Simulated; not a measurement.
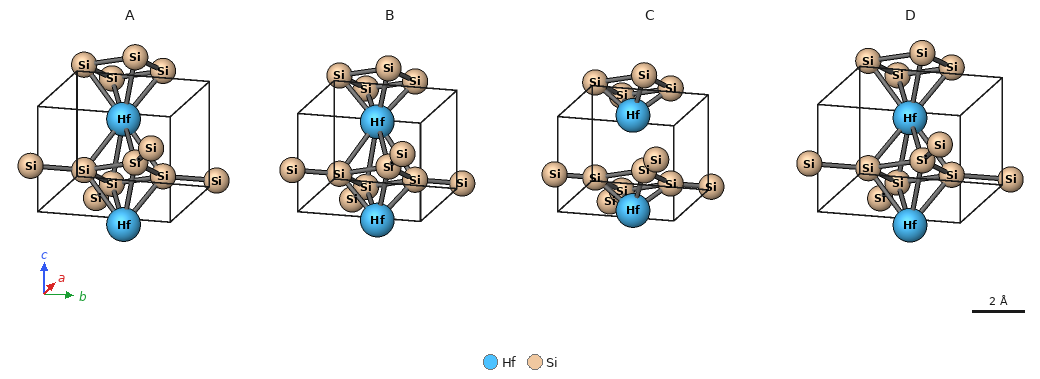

4 geometries from one relaxation of solid HfSi₄ (a generated structure, set up in P4mm) (coarse preliminary run), in shuffled order. A ball-and-stick model of the cell of the calculation, seen from a free direction.

These are results of DFT PBE, scalar-relativistic, plane waves, PAW, not measurements. Set-up: plane-wave cutoff 420 eV; k-point mesh 4 × 4 × 4; occupations gaussian; smearing width 0.1 eV; no spin polarisation; cell and atoms relaxed; force threshold 0.04 eV/Å; at most 70 steps.

> Order the frames from highest to lowest energy.

C, B, A, D. They are steps 0, 2, 4, 10, at +5372 meV per atom, +1334 meV per atom, +192 meV per atom relative to the last. The Hf atom moves most relative to the cell: 0.64 Å along −c. By element the largest moves are Hf 0.64 Å, Si 0.25 Å. The volume changes by +69.6 %, with a = b 4.703 → 5.767 Å (+22.6 %), c 3.835 → 4.326 Å (+12.8 %). Near-neighbour distances that change, for instance: Hf–Si 1.948 → 2.744 Å, Si–Si 1.645 → 2.389 Å, Si–Si 3.058 → 3.378 Å, Hf–Si 3.040 → 2.744 Å. Among the angles between lasting bonds that change: Si–Hf–Si 103.4° → 76.0°, Hf–Si–Si 141.7° → 128.0°, Hf–Si–Si 56.3° → 64.2°. The space group (tolerance 0.01 Å) goes from P4mm (No. 99) to P4/mmm (No. 123). Over 8 accepted moves (10 points after the start) the energy falls by 5372 meV per atom. Largest force component: 33 eV/Å at the start, 0.0033 eV/Å at the end. Pressure: 135.59 GPa at the start and 0.23 GPa at the end. At 2 points the geometry stayed and the basis and grid were re-selected for the new cell (energy shift of 34.5 meV per atom at most each time). The run took 2.1 min on 1 thread of Intel(R) Xeon(R) Processor @ 2.50GHz (Skylake/Cascade Lake) (shared host), peak memory 0.41 GiB.

Limits of the set-up: the k-point mesh may be coarse for a cell with partly filled bands.
